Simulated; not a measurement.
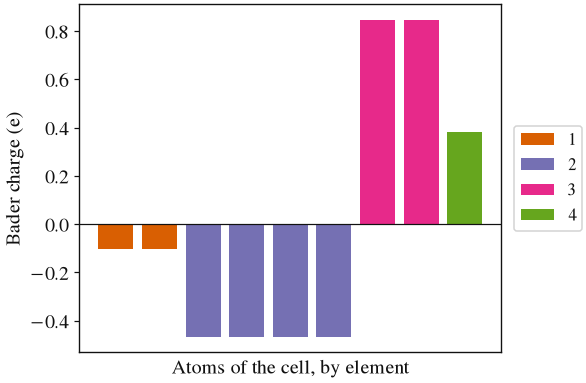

Bader charges of the atoms (positive: electrons lost).

The material is Cs2PdI2Br4, space group I4/mmm, 9 atoms in the cell, a structure borrowed from another compound.

DFT with PBE, PAW plane waves, no spin polarisation, 6×6×6 k mesh, Fermi-Dirac smearing of 0.1 eV.

Which number is which element?

Answer. 1 is I; 2 is Br; 3 is Cs; 4 is Pd. The Bader charges are Cs +0.84 e, Pd +0.38 e, I −0.10 e and Br −0.47 e.

The structure was built from a prototype or by substitution, so it need not be a known phase. The atoms aren't at rest in this cell (largest force 0.9 eV/Å), so the relaxed material can differ.

Run time: the run behind this (9 atoms in its input) took 2.4 min of wall time on one thread (processor not recorded). The program was a development build.
